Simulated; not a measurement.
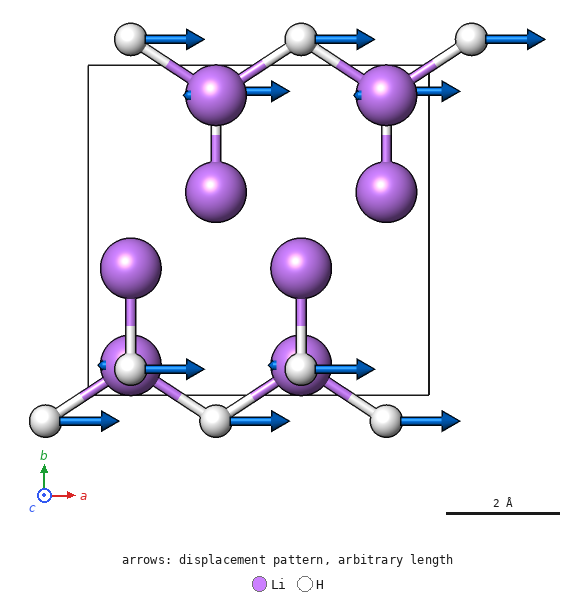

One vibrational mode of a free-standing layer of Li$_{2}$H (a generated structure) at the zone centre. Displacements are drawn as blue arrows; their common scale and sign are arbitrary. Style: ball-and-stick. Shown: the 2 × 1 repeat of the cell, outlined in the plane, without the vacuum, along the c axis.

These are results of an electronic-structure code, DFT PBE, scalar-relativistic, plane waves, PAW, not measurements. (plane-wave cutoff 420 eV; k-point mesh 12 × 6 × 1; occupations fermi dirac; smearing width 0.15 eV; no spin polarisation)

The frequencies depend somewhat on the k-mesh and the smearing.

### What mode is this, and where does it lie in the spectrum?

This is the A_u mode at 945 cm⁻¹, optical level 12 of 15, counted from below, infrared-active by symmetry. All motion is along a of the drawn cell; it stretches the H–Li bonds (1.82 Å); the kinetic energy is shared as H 88 %, Li 12 %. In this calculation the crystal has no gap, so free carriers would screen its infrared response.

Time and hardware: the PBE phonon run behind this took 7.5 min of wall time on one thread of Arm Neoverse N1, with a peak memory of 1.1 GiB. The command was `dft run input.yaml --threads 1 --pin off --max-ram 2048MiB --backend cpu --events-out ev --progress --plain --runs-dir out`. The host was shared, and the program was a development build.
